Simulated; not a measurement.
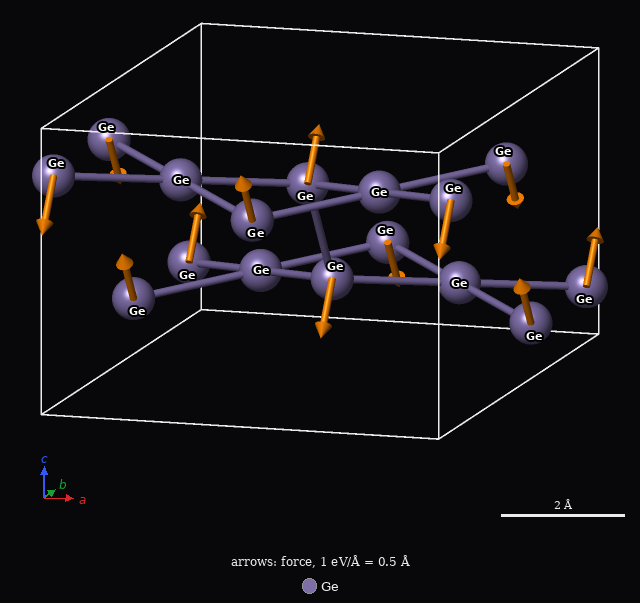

Starting geometry of a crystal of Ge (a generated structure, set up in Imma) (coarse preliminary run) with the computed forces as orange arrows. The picture is a ball-and-stick view of the conventional cell (2 times the calculation's cell), seen slightly off an axis. Lengths and directions refer to the drawn axes.

Level of theory: DFT PBE, scalar-relativistic, plane waves, PAW. (plane-wave cutoff 420 eV; k-point mesh 4 × 4 × 4; occupations gaussian; smearing width 0.1 eV; no spin polarisation; cell and atoms relaxed; force threshold 0.04 eV/Å; at most 70 steps)

What follows when this structure is relaxed?

Answer. It isn't relaxed: the largest force vector, on Ge atoms, is 2.16 eV/Å. The final displacements follow the starting forces only in part (cosine between the two patterns 0.78). After 7 accepted moves (10 points after the start) the energy has fallen by 3.221 eV per cell of the calculation. The largest force component goes from 1.7 to 0.0021 eV/Å. The pressure goes from 16.37 to 0.02 GPa. The line search rejected the trial step at point 6 of the run, counted from 0. At 2 points the geometry stayed and the basis and grid were re-selected for the new cell (energy shift of 31.6 meV per cell of the calculation at most each time). The largest moves relative to the cell, 0.22 Å, are those of Ge atoms. Cell: a 6.773 → 7.726 Å (+14.1 %), b 8.894 → 9.763 Å (+9.8 %), c 4.761 → 3.983 Å (−16.4 %). Volume +4.7 %. Some distances before and after: Ge–Ge 3.215 → 2.501 Å, Ge–Ge 2.306 → 2.563 Å, Ge–Ge 2.295 → 2.501 Å. New near contacts form: Ge–Ge (3.22 → 2.50 Å). Bond angles that change, for instance: Ge–Ge–Ge 119.3° → 113.4°, Ge–Ge–Ge 94.5° → 97.8°. The space group (tolerance 0.01 Å) goes from Imma (No. 74) to Cmmm (No. 65). Cost: 71 s on 1 thread of Arm Neoverse V2, on a shared host, peak memory 0.46 GiB.
